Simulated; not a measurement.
Given this structure, the geometry relaxed with DFT PBE, scalar-relativistic, plane waves, PAW; the starting structure was generated, so it need not be a known form of this composition, written in its standard cell:

```yaml
crystal:
  lattice:
    - [3.97009, 0.00000, 0.00000]
    - [0.00000, 3.97009, 0.00000]
    - [0.00000, 0.00000, 3.97009]
  atoms:
    - { symbol: Pt, position: [0.00000, 0.00000, 0.00000] }
    - { symbol: Pt, position: [0.00000, 0.50000, 0.50000] }
    - { symbol: Pt, position: [0.50000, 0.00000, 0.50000] }
    - { symbol: Pt, position: [0.50000, 0.50000, 0.00000] }
```

> Predict the [001] zone-axis pattern (200 kV, kinematic, B = 0.5 Å²).

The spots form a square net with both shortest vectors at d = 1.99 Å, 90.0° apart. They are 2 0 0 and 0 2 0. The pattern has symmetry 4mm. The lattice centring (F) removes all reflections that break h + k = 2n, h + l = 2n.

Strongest reflections with d > 0.80 Å, one of each family (|F|² from tabulated Gaussian fits of the electron scattering factors, times a small damping for the curvature of the Ewald sphere):

```json
{"hkl": "2 0 0", "d (Å)": "1.985", "I (strongest = 100)": "100"}
{"hkl": "2 2 0", "d (Å)": "1.404", "I (strongest = 100)": "51"}
{"hkl": "4 0 0", "d (Å)": "0.993", "I (strongest = 100)": "21"}
{"hkl": "4 2 0", "d (Å)": "0.888", "I (strongest = 100)": "15"}
```

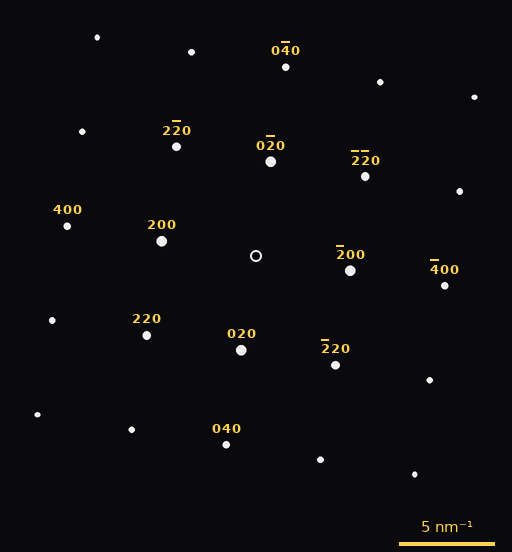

Calculated pattern, seen from the source side with [001] pointing towards the source.

Run time: the PBE cell relaxation behind this took 9.7 s of wall time on one thread (processor not recorded). The program was a development build.
